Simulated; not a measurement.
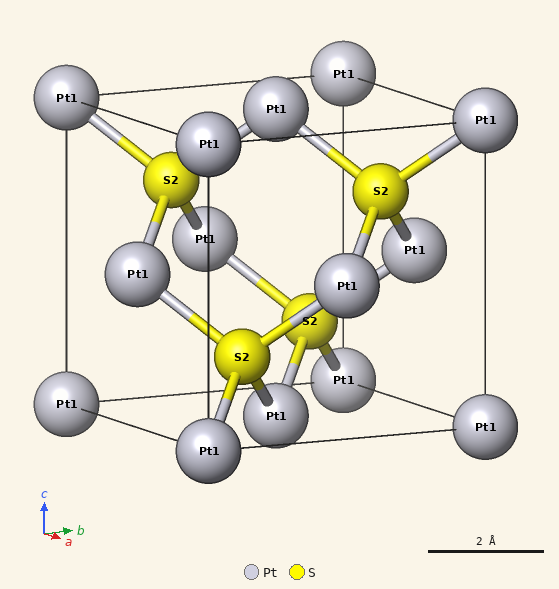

Reference structure: a crystal of PtS (built on the zincblende type). A ball-and-stick model of the conventional cell (4 times the calculation's cell), seen from a free direction. Lengths and directions refer to the drawn axes.

Theory: DFT PBE, scalar-relativistic, plane waves, PAW. (plane-wave cutoff 420 eV; k-point mesh 10 × 10 × 10; occupations gaussian; smearing width 0.05 eV; collinear spin)

The variant: The cell is strained by +2.6 % roughly along [0 2 1], +0.2 % along [0 1 −2], −2.4 % roughly along a (volume +0.4 %) and atoms are displaced by 0.12 Å relative to the cell: Pt1 0.12 Å along [0 2 1], S2 0.12 Å along [0 −2 −1]. No relaxation follows.

Input file:
```yaml
crystal:
  lattice:
    - [0.0127734407, 2.6995958739, 2.7372362662]
    - [2.6641297818, -0.0309658061, 2.7809755131]
    - [2.6418857565, 2.7210910954, -0.0087217808]
  atoms:
    - { symbol: Pt, position: [-0.0073158029, -0.0293160827, 0.0278330058], spin: 0.05 }
    - { symbol: S, position: [0.2573158029, 0.2793160827, 0.2221669942] }
basis:
  ecutwfc: 420
  ecutrho_ratio: 4
kpoints:
  mp_grid: { grid: [10, 10, 10] }
hamiltonian:
  xc: pbe
scf:
  occupations: { method: gaussian, width: 0.05 }
output:
  forces: true
  stress: true
  eigenvalues: true
  populations: true
magnetization:
  spin_polarized: true
```

Run as
```bash
dft run input.yaml --threads 2 --pin off --max-ram 2662MiB --backend cpu --events-out ev --progress --plain --runs-dir out
```

Q: What is the effect?

A: The energy rises by 66.9 meV per atom. Pressure: 0.0 GPa before, 2.0 GPa after. The principal stresses (compression positive) are 8.7 GPa along [2 −1 −2], 0.9 GPa roughly along [0 2 −1], −3.7 GPa along [3 1 3]. The largest forces, 1.3 eV/Å, act on Pt1 and S2; on S2 it points along [−1 3 2]. The forces point straight back along the displacements (cosine −0.98). Some distances before and after: Pt–S 2.345 → 2.190 to 2.537 Å. The space group (tolerance 0.01 Å) goes from F-43m (No. 216) to P1 (No. 1).

Drawn alike, the variant:

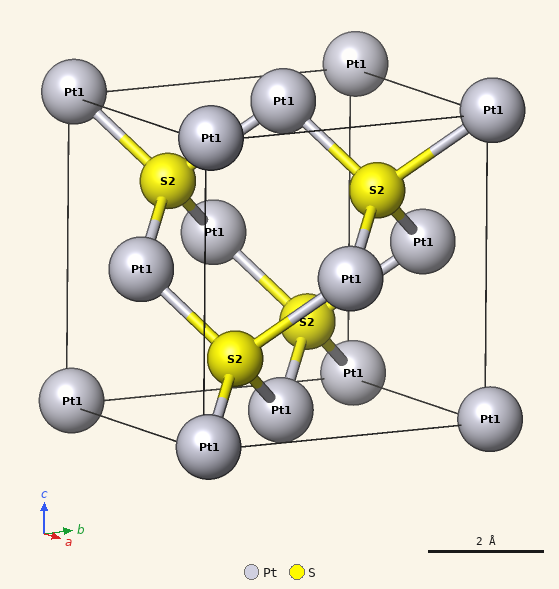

Timing: of two timed runs behind this (PBE single point; inputs of 2 atoms), the shorter needed 4.2 s of wall time and the longer 39 s, on 2 threads of Arm Neoverse V2. The hosts were shared, so the times are rough. The program was a development build.
